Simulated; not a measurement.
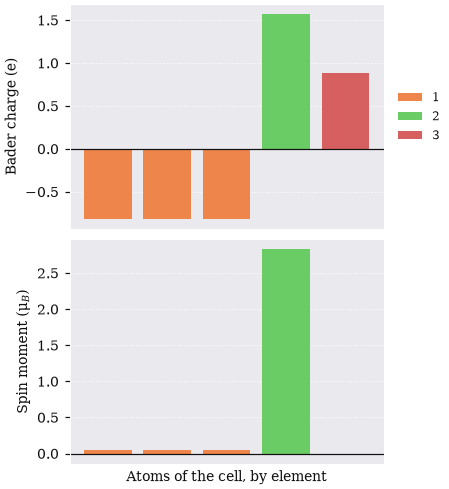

Bader charges of the atoms (positive: electrons lost), with their spin moments below.

The material is TlCoF3, space group Pm-3m, 5 atoms in the cell, a structure borrowed from another compound.

Method: DFT with r2SCAN, PAW plane waves, Ueff = 4.06 eV on Co d, spin-polarised, 6×6×6 k mesh, Fermi-Dirac smearing of 0.1 eV.

### Which number is which element?

1 is F; 2 is Co; 3 is Tl. The Bader charges are Co +1.57 e, Tl +0.89 e and F −0.82 e.

The structure was built from a prototype or by substitution, so it need not be a known phase. Spin-orbit coupling is left out, which matters for Tl.

Cost: the run behind this (5 atoms in its input) took 4.1 min (wall time) on one thread (processor not recorded). The program was a development build.
